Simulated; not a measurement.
System: Pt (space group P6/mmm).

How it was computed, with an electronic-structure code: plane-wave DFT, scalar-relativistic PAW made under PBE with cores redone for the functional, no dispersion; the given relaxed cell is scaled uniformly, energy at zero smearing counts from the unscaled cell, pressure at the given Fermi-Dirac smearing is positive in compression. All runs: no spin polarisation.

| setting | value |
| --- | --- |
| smearing width | 0.1 eV |
| k mesh | 9×9×13 |

Settings that differ: r2SCAN: wave cutoff 500 eV; PBE: wave cutoff 420 eV; V(given) differs: r2SCAN 15.68 Å³/atom, PBE 16.04 Å³/atom.

What does the calculation give for the energy change per atom against V/V(given), with one curve for each functional? The cases: r2SCAN; PBE.

The fitted equilibrium volumes, smallest first, are r2SCAN 15.67, PBE 16.02 Å³/atom. The fitted bulk moduli, smallest first, are PBE 234, r2SCAN 256 GPa.

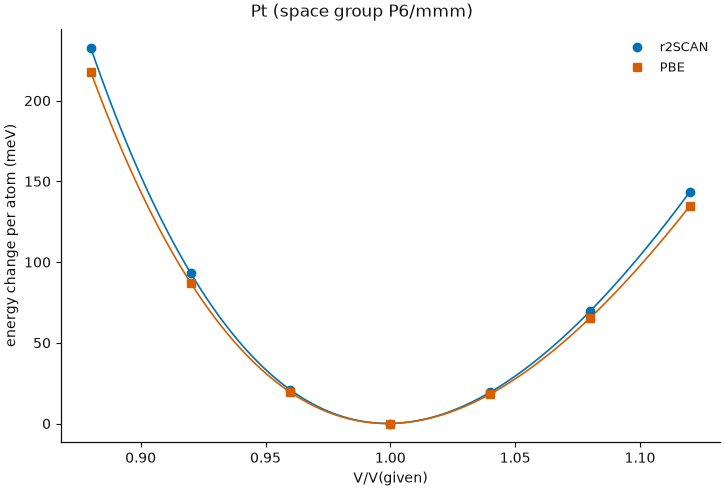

Timing: 14 timed runs behind this (inputs of 3 atoms) took 5.1 to 27 s of wall time each (median 16 s), on one thread of Intel Xeon Platinum 8259CL (Skylake/Cascade Lake). The hosts were shared, so the times are rough. The program was a development build.
